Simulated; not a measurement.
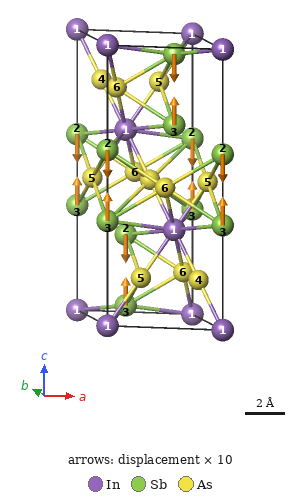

This is a relaxation of a crystal of InSb2As3 (a generated structure, set up in R-3m) (coarse preliminary run). The starting structure is drawn; orange arrows show the displacements (the part carried along by the change of the cell is left out), magnified 10 times.

Style: ball-and-stick. Shown: the conventional cell (3 times the calculation's cell), slightly off an axis. Lengths and directions refer to the drawn axes.

Computed with an electronic-structure code, DFT PBE, scalar-relativistic, plane waves, PAW. Settings: plane-wave cutoff 420 eV; k-point mesh 3 × 3 × 3; occupations gaussian; smearing width 0.1 eV; no spin polarisation; cell and atoms relaxed; force threshold 0.04 eV/Å; at most 70 steps.

What happened in the run?

The largest moves relative to the cell, 0.15 Å, are those of Sb2 and Sb3. Sb3 goes along +c. In and As stay in place. The drawn cell changes as follows: a = b 6.214 → 5.217 Å (−16.0 %), c 14.739 → 19.968 Å (+35.5 %); the volume changes by −4.5 %. Among the contacts that change: In1–As4 3.042 → 3.653 Å, As4–As5 3.107 → 2.609 Å, In1–Sb2 3.637 → 3.161 Å, Sb2–As4 3.622 → 3.525 Å. The space group stays R-3m (No. 166). After 23 accepted moves (28 points after the start) the energy has fallen by 1.618 eV per cell of the calculation. Largest force component: 0.046 eV/Å at the start, 0.012 eV/Å at the end. Pressure: −5.95 GPa at the start and −0.15 GPa at the end. The line search rejected the trial steps at points 4, 9, 21 of the run, counted from 0. The SCF was repeated twice at an unchanged geometry on a basis and grid sized afresh for the cell, which shifted the energy by 0.108 eV per cell of the calculation at most. Cost: 99 s on 1 thread of Arm Neoverse V2, on a shared host, peak memory 0.47 GiB.
